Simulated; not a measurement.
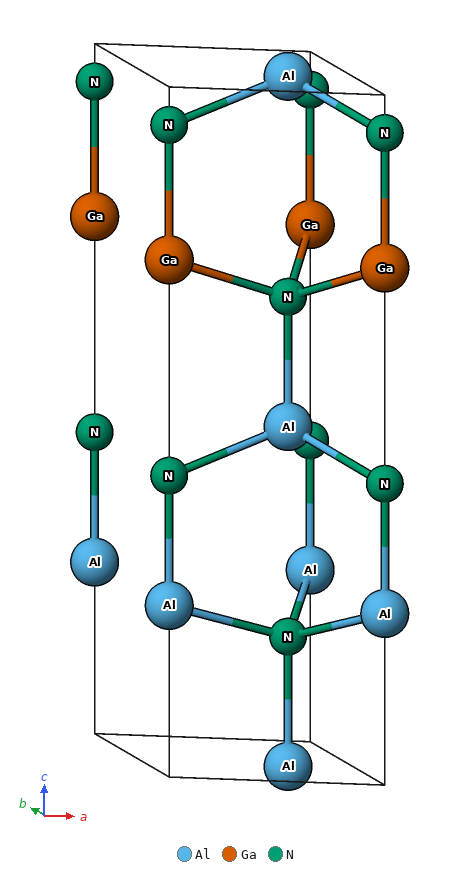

View slightly off an axis, drawn as a ball-and-stick model. The frame is the conventional unit cell; atoms at its boundary are shown with their periodic copies. Cell: a = 3.15 Å, b = 3.15 Å, c = 10.16 Å, α = 90.00°, β = 90.00°, γ = 120.00°.

The model was built from a structure type filled with these elements by a generator (whether the compound takes this form wasn't checked). Earlier steps of the study, as a rule a relaxation of our own, may have changed the cell and positions, so they can lie some per cent off the listed ones. It went into a calculation with the program.

> What structure is drawn here?

Chemical formula Al$_{3}$GaN$_{4}$. Space group: P3m1 (No. 156). Lattice: primitive hexagonal. Cell content 3 Al, 1 Ga, 4 N; Z = 1. The coordination shell of Al holds four N in a tetrahedral arrangement at about 1.9 Å. Ga is surrounded by four N in a tetrahedral arrangement at about 1.9 Å. By contacts within bonding range, the coordination numbers are N 4. The bonds build a three-dimensional framework.

Calculation details: DFT PBE, scalar-relativistic, plane waves, PAW; 420 eV cutoff, a 12×12×4 mesh of k-points, Gaussian smearing of 0.02 eV, no spin polarisation.

> Is the electronic structure metallic or gapped?

An insulator at this level, with a gap of 3.17 eV, direct.

> What does a Bader analysis give?

Al +2.43 e; Ga +1.56 e; N -2.43 to -1.78 e.

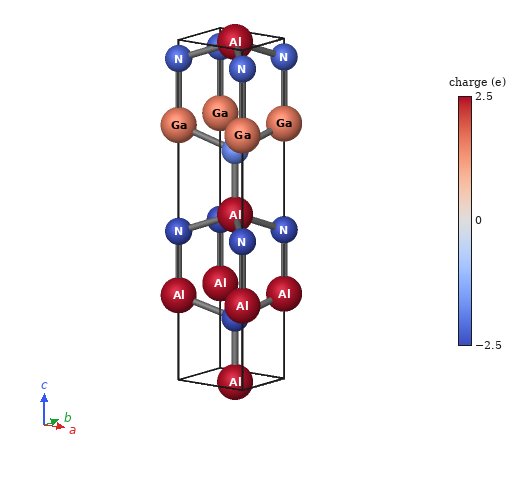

The atoms coloured by those charges. The run's cell of 8 atoms is drawn.

> Can this geometry be taken as optimised?

Yes. The largest force is 0.01 eV/Å. The pressure is 0.0 GPa, close to zero.

Cost: the PBE single point behind this (8 atoms in its input) took 46 s on 4 threads of Arm Neoverse V2, with a peak memory of 0.71 GiB. The command was `dft run input.yaml --threads 4 --pin off --max-ram 8192MiB --backend cpu --events-out ev --progress --plain --runs-dir out`. The host was shared, so the time is rough. The program was a development build.
